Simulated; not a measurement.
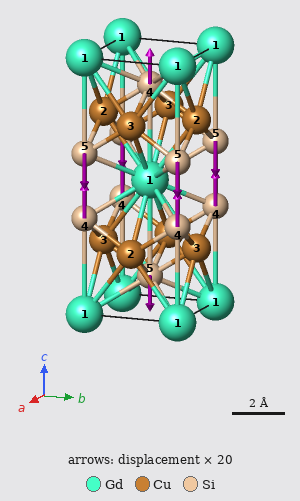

A relaxation of solid GdCu$_{2}$Si$_{2}$ (a generated structure, set up in I4/mmm) (coarse preliminary run). The starting structure is drawn; purple arrows show the displacements (the part carried along by the change of the cell is left out), 20 times their true length.

The picture is a ball-and-stick view of the conventional cell (2 times the calculation's cell), seen slightly off an axis. Lengths and directions refer to the drawn axes.

Theory: DFT PBE, scalar-relativistic, plane waves, PAW. (plane-wave cutoff 420 eV; k-point mesh 8 × 8 × 8; occupations gaussian; smearing width 0.1 eV; collinear spin; cell and atoms relaxed; force threshold 0.05 eV/Å; at most 80 steps)

What happened in the run?

Answer. The largest moves relative to the cell, 0.072 Å, are those of Si4 and Si5. Si4 goes along +c. Gd and Cu stay in place. Cell: a = b 3.899 → 4.014 Å (+3.0 %), c 10.211 → 9.964 Å (−2.4 %). Volume +3.4 %. Among the contacts that change: Si4–Si5 2.573 → 2.367 Å, Cu2–Si4 2.325 → 2.396 Å, Gd1–Si4 3.043 → 3.075 Å, Gd1–Si4 (another image) 3.819 → 3.798 Å. The space group stays I4/mmm (No. 139). After 3 accepted moves (4 points after the start) the energy has fallen by 48.3 meV per atom. The largest force component goes from 1.5 to 0.02 eV/Å. The pressure goes from 5.08 to −0.06 GPa. At 1 point the geometry stayed and the basis and grid were re-selected for the new cell (energy shift of 0.2 meV per atom at most each time). The run took 23 s on 8 threads of Arm Neoverse V2, on a shared host, peak memory 0.76 GiB.
